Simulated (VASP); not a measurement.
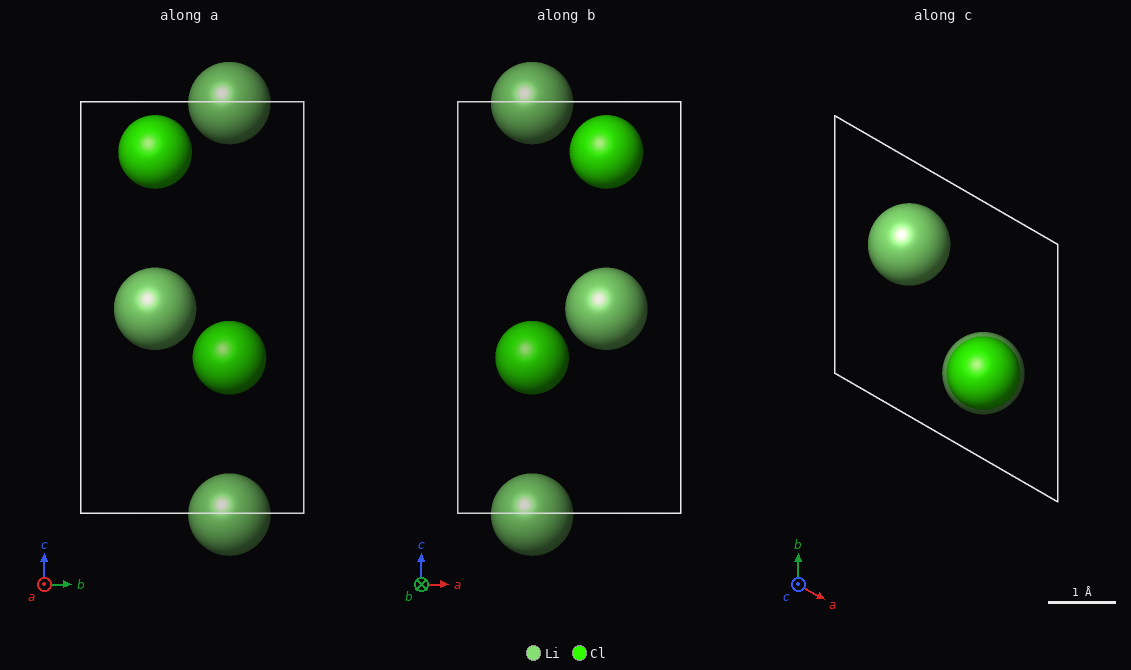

Spheres-only representation of a periodic structure, projected along the a axis, along the b axis and along the c axis. The frame is the conventional unit cell; atoms at its boundary are shown with their periodic copies.

Lattice parameters: a = 3.8942 Å, b = 3.8942 Å, c = 6.2245 Å, α = 90.000°, β = 90.000°, γ = 120.000°.

> From the views, write a CIF with its space group and independent sites, with free fractional coordinates to two decimals.

```cif
data_structure
_symmetry_space_group_name_H-M 'P 63 m c'
_symmetry_Int_Tables_number 186
_cell_length_a 3.8942
_cell_length_b 3.8942
_cell_length_c 6.2245
_cell_angle_alpha 90.000
_cell_angle_beta 90.000
_cell_angle_gamma 120.000
_cell_volume 81.75
loop_
_atom_site_label
_atom_site_type_symbol
_atom_site_symmetry_multiplicity
_atom_site_Wyckoff_symbol
_atom_site_fract_x
_atom_site_fract_y
_atom_site_fract_z
_atom_site_occupancy
Li1 Li 2 b 0.3333 0.6667 0.00 1
Cl1 Cl 2 b 0.3333 0.6667 0.38 1
```

It goes back to a structure type filled with these elements by a generator (whether the compound takes this form wasn't checked). Earlier steps of the study, as a rule a relaxation of our own, may have changed the cell and positions, so they can lie some per cent off the listed ones. VASP was used for an electronic-structure calculation on it.

Cost: the r2SCAN single point behind this (4 atoms in its input) took 4.6 min of wall time on one MPI rank of Intel Xeon Platinum 8488C. Launch command: `mpirun -np 1 vasp_std`. The host was shared with other jobs.
